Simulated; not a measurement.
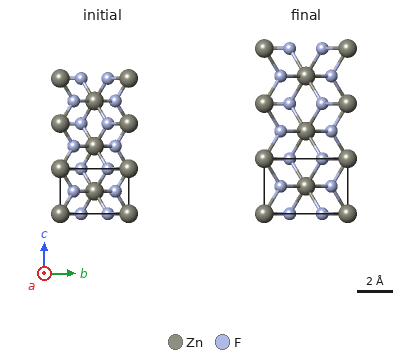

The structure of crystalline ZnF₂ (built on the rutile type) before (left) and after (right) a relaxation, at one scale.

Style: ball-and-stick. Shown: the cell of the calculation, repeated 1 × 1 × 3 with one cell outlined, along the a axis.

All numbers below come from DFT, PBE, plane waves, PAW. Set-up: plane-wave cutoff 420 eV; k-point mesh 6 × 6 × 8; occupations fermi dirac; smearing width 0.02 eV; no spin polarisation; cell and atoms relaxed; force threshold 0.005 eV/Å.

Summarise the run.

Answer. The largest moves relative to the cell, 0.004 Å, are those of F atoms. Zn stays in place. The volume changes by +81.3 %, with a = b 3.940 → 4.801 Å (+21.8 %), c 2.600 → 3.175 Å (+22.1 %). Among the contacts that change: F–Zn 1.694 → 2.070 Å. The space group stays P4_2/mnm (No. 136). After 15 accepted moves (19 points after the start) the energy has fallen by 2361 meV per atom. The largest force component goes from 2 to under 0.0001 eV/Å. Pressure: 239.52 GPa at the start and 0.00 GPa at the end. At 4 points the geometry stayed and the basis and grid were re-selected for the new cell (energy shift of 237 meV per atom at most each time).

Timing: the PBE relaxation behind this (6 atoms in its input) needed 33 s of wall time on 4 threads of AMD EPYC 7R43 (Zen 3), with a peak memory of 0.46 GiB. Launch command: `dft run input.yaml --threads 4 --pin off --max-ram 7372MiB --backend cpu --events-out ev --progress --plain --runs-dir out`. The host was shared with other jobs. The program was a development build.
